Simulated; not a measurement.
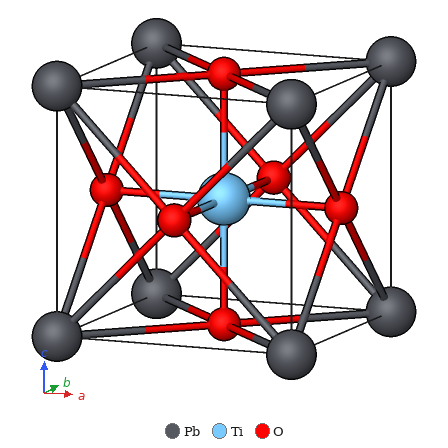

System: TiPbO₃, space group Pm-3m (No. 221) (cell built by us, not taken from a database). The picture shows the cell.

Structure:
```xyz
5
Lattice="3.9409 0.0000 0.0000 0.0000 3.9409 0.0000 0.0000 0.0000 3.9409" Properties=species:S:1:pos:R:3 pbc="T T T"
Pb    0.0000    0.0000    0.0000
Ti    1.9705    1.9705    1.9705
O     1.9705    1.9705    0.0000
O     1.9705    0.0000    1.9705
O     0.0000    1.9705    1.9705
```

Calculation: elastic stress-strain coefficients at zero temperature from small strains of the given cell, Voigt order xx yy zz yz xz xy, Cartesian axes of the cell vectors; plane waves with PAW datasets, Γ-centred k mesh. Level: PBE with D3(BJ), no spin polarisation.

- wave cutoff: 420 eV
- k mesh: 8×8×8
- occupations: fixed
- ions: relaxed
- strain amplitude: 0.002

Describe the result: the Young's modulus as a surface whose radius and colour give its value in each direction.

Over all directions E runs from 232 to 254 GPa, a ratio of 1.09, so the solid is nearly isotropic. E is 232 GPa along x, y and z alike, and 254 GPa along the body diagonal x + y + z. The Hill averages are K = 181 GPa and G = 96 GPa, Poisson's ratio 0.27; K/G = 1.88.

Stiffness matrix C (GPa), Voigt order:
```csv
,xx,yy,zz,yz,xz,xy
xx,301.3,120.6,120.6,0.0,0.0,0.0
yy,120.6,301.3,120.6,0.0,0.0,0.0
zz,120.6,120.6,301.3,0.0,0.0,0.0
yz,0.0,0.0,0.0,100.5,0.0,0.0
xz,0.0,0.0,0.0,0.0,100.5,0.0
xy,0.0,0.0,0.0,0.0,0.0,100.5
```

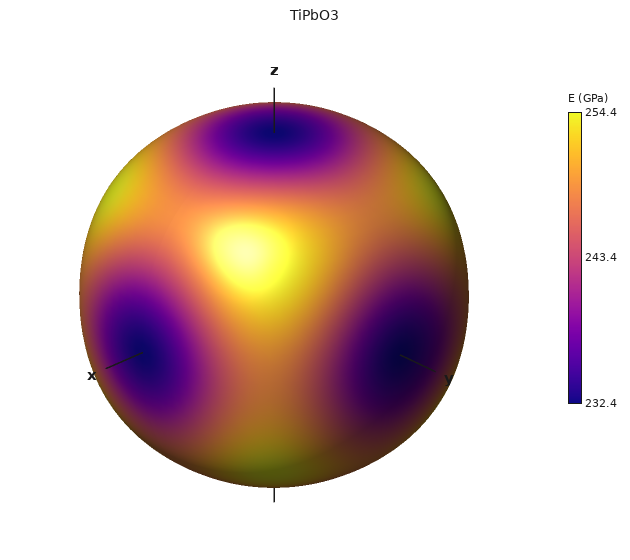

Limits of the calculation: cell is a saddle point at the zone centre.

The PBE+D3(BJ) elastic-constant run behind this (5 atoms in its input) took 12 s of wall time on 2 threads of Intel Xeon 6975P-C (Granite Rapids), with a peak memory of 0.53 GiB. Launch command: `dft run input.yaml --threads 2 --pin off --max-ram 7168MiB --backend cpu --events-out ev --progress --plain --runs-dir out`. The host was shared, so the time is rough. The program was a development build.
